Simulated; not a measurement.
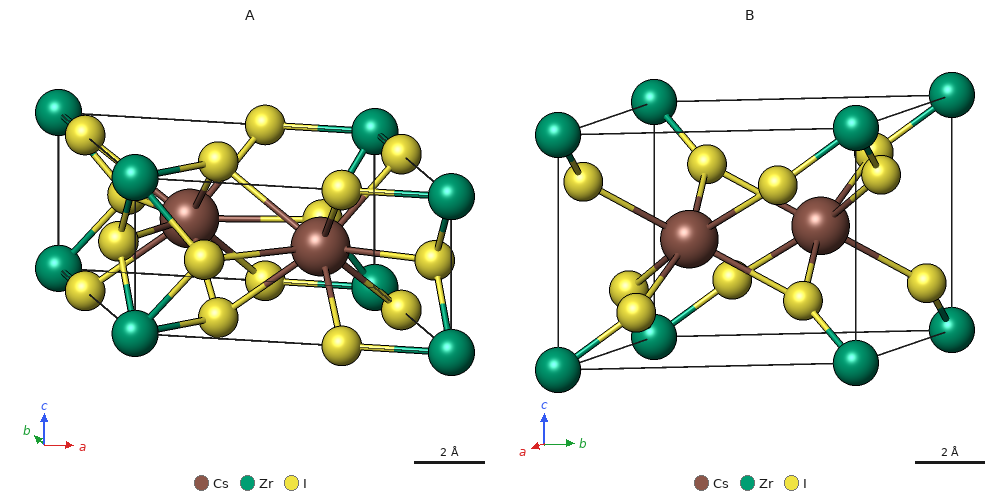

Two structures of Cs2ZrI6, each relaxed to rest (conventional cells in solid outline, small ones repeated, not to one scale). Method: DFT, PBEsol, plane waves, PAW, without spin polarisation.

> What structure does each panel show?

A: 9 atoms a cell on a primitive hexagonal lattice, P-62m. B: 9 atoms a cell on a primitive hexagonal lattice, P-31m.

> What is the energy order of the two?

B is lower, by 113 meV/atom at this level of theory (energies at zero smearing). Volumes: A 39.1, B 52.4 Å³/atom.

One or both may be structure types tried for this composition rather than known phases.

Of two timed runs behind this (PBEsol relaxation), the shorter took 2 min of wall time and the longer 5.7 min, on 4 threads of Arm Neoverse V2 or Intel Xeon at 2.5 GHz (Skylake/Cascade Lake). Shared hosts; development build.
